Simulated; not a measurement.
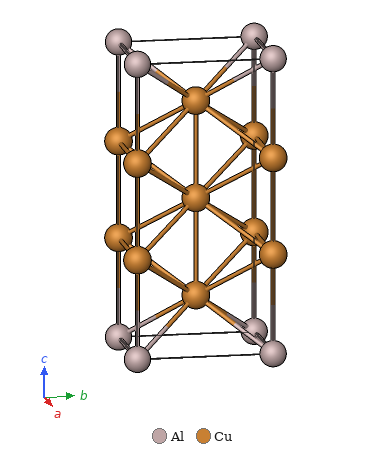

Ball-and-stick drawing of the structure, looking slightly off an axis. Lines trace the edges of the conventional unit cell. Cell: a = 2.66 Å, b = 3.58 Å, c = 7.84 Å, α = 90.00°, β = 90.00°, γ = 90.00°.

The structure was taken from a structure type filled with these elements by a generator (whether the compound takes this form wasn't checked). Earlier steps of the study, as a rule a relaxation of our own, may have changed the cell and positions, so they can lie some per cent off the listed ones. It was run through an electronic-structure code as a DFT input.

Q: Caption:

A: Formula: AlCu5. Space group Pmmm (No. 47), lattice primitive orthorhombic. Content of the cell: 1 Al, 5 Cu (Z = 1). Al is linked to ten Cu and two Al in a cuboctahedral arrangement (about 2.6 Å to Cu, 2.7 Å to Al). Cu takes three kinds of site: 2t with eight Cu and four Al in a cuboctahedral arrangement (about 2.6 to 2.7 Å to Cu, 2.6 Å to Al); 2q with eleven Cu and one Al in a cuboctahedral arrangement (about 2.6 to 2.7 Å to Cu, 2.6 Å to Al); 1h with twelve Cu in a cuboctahedral arrangement at about 2.6 to 2.7 Å. The bonds build a three-dimensional framework.

Setup: unnamed code, DFT LDA, scalar-relativistic, plane waves, PAW; a kinetic-energy cutoff of 420 eV, k-grid 14×12×6, Gaussian smearing of 0.1 eV, no spin polarisation.

Q: Metal or not?

A: No gap: in this calculation bands cross the Fermi level.

Q: What are the atomic charges by Bader's partition?

A: Al +1.18 e; Cu -0.48 to -0.01 e.

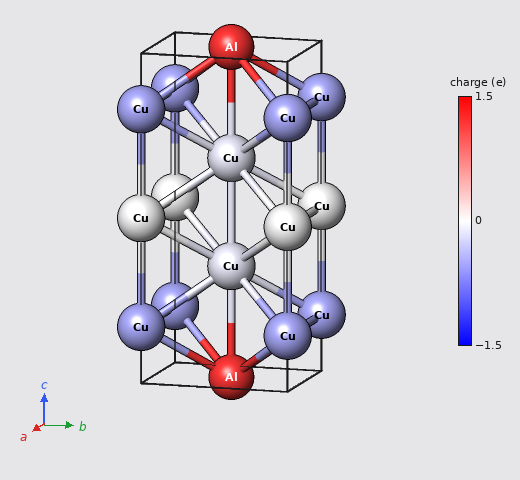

The atoms coloured by those charges. The run's cell of 6 atoms is drawn, so axes and origin can differ from the first picture.

Q: Does the calculation find this structure at rest?

A: No. The largest force is 0.13 eV/Å, on Cu. The pressure is -12.0 GPa, so the cell would contract.

The LDA single point behind this (6 atoms in its input) needed 6.1 min of wall time on one thread of Intel Xeon at 2.5 GHz (Skylake/Cascade Lake), with a peak memory of 1.3 GiB. Command: `dft run input.yaml --threads 1 --pin off --max-ram 2560MiB --backend cpu --events-out ev --progress --plain --runs-dir out`. The host was shared with other jobs. The program was a development build.
